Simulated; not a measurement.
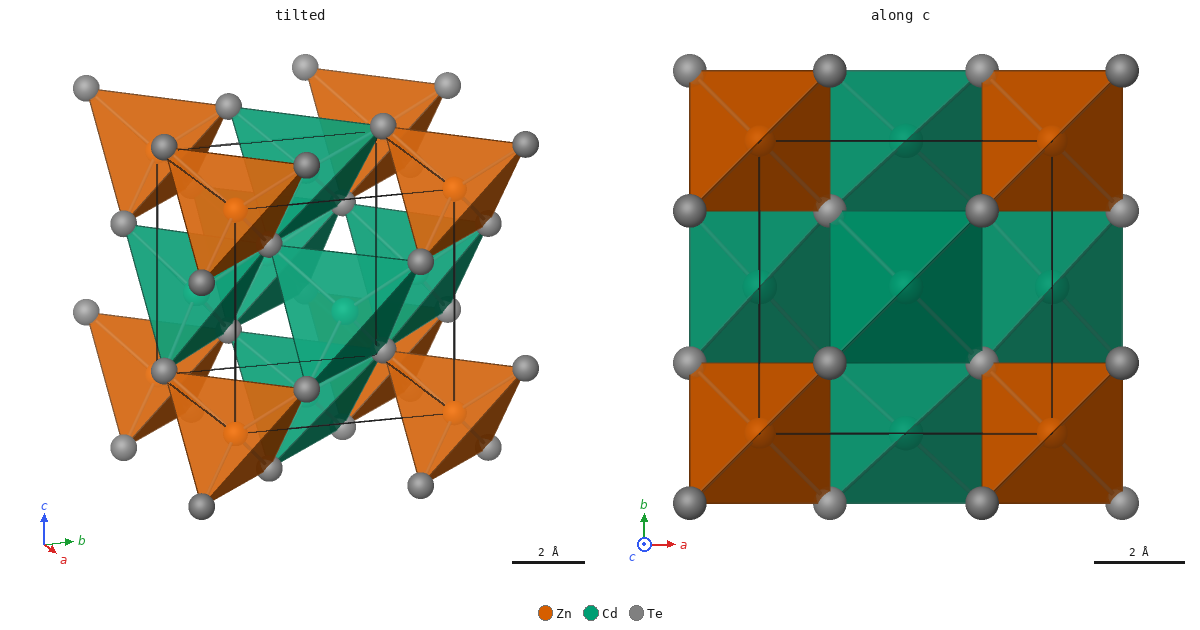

Shown here is a polyhedral view of the crystal, taken slightly off an axis and along the c axis. One conventional unit cell is outlined, and atoms on its boundary appear in each equivalent place. Some atoms of the next cells are drawn as well. Cell: a = 6.51 Å, b = 6.51 Å, c = 6.51 Å, α = 90.00°, β = 90.00°, γ = 90.00°.

The model was built from a structure type filled with these elements by a generator (whether the compound takes this form wasn't checked). Earlier steps of the study may have refined or changed the cell and positions. It was run through an electronic-structure code as a DFT input.

Summary of the structure:

Answer. Formula: ZnCd3Te4. Space group P-43m (No. 215), lattice primitive cubic. The cell has 8 atoms, namely 1 Zn, 3 Cd, 4 Te. The polyhedra are CdTe4 tetrahedra and ZnTe4 tetrahedra; they share corners. Around each Zn lie four Te in a tetrahedral arrangement at about 2.7 Å. Cd bonds to four Te in a tetrahedral arrangement at about 2.9 Å. Te sits among three Cd and one Zn in a tetrahedral arrangement (about 2.9 Å to Cd, 2.7 Å to Zn). The bonds build a three-dimensional framework.

Calculation details: unnamed code, DFT PBE, scalar-relativistic, plane waves, PAW; plane-wave cutoff 420 eV, a 4×4×4 grid in reciprocal space, Gaussian smearing of 0.02 eV, no spin polarisation.

What is the electronic character?

Answer. A semiconductor at this level, with a gap of 0.67 eV, direct.

List the Bader charges.

Answer. Zn +0.54 e; Cd +0.52 e; Te -0.53 e.

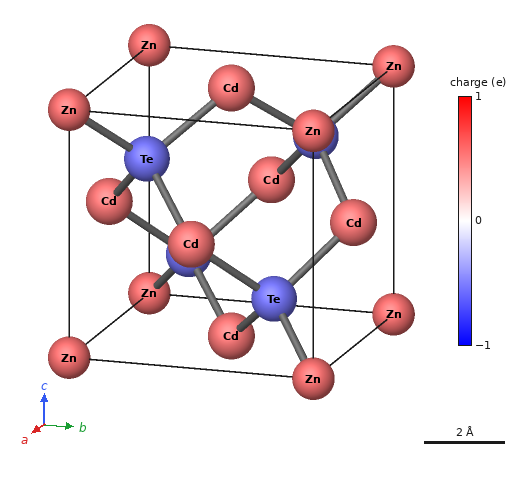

The atoms coloured by those charges. The run's cell of 8 atoms is drawn.

Can this geometry be taken as optimised?

Answer. Yes. All forces vanish to within 0.01 eV/Å. The pressure is 0.0 GPa, close to zero.

Run time: the PBE single point behind this (8 atoms in its input) needed 3.8 min (wall time) on one thread of Intel Xeon at 2.7 GHz, with a peak memory of 1.3 GiB. Launch command: `dft run input.yaml --threads 1 --pin off --max-ram 2560MiB --backend cpu --events-out ev --progress --plain --runs-dir out`. The host was shared, so the time is rough. The program was a development build.
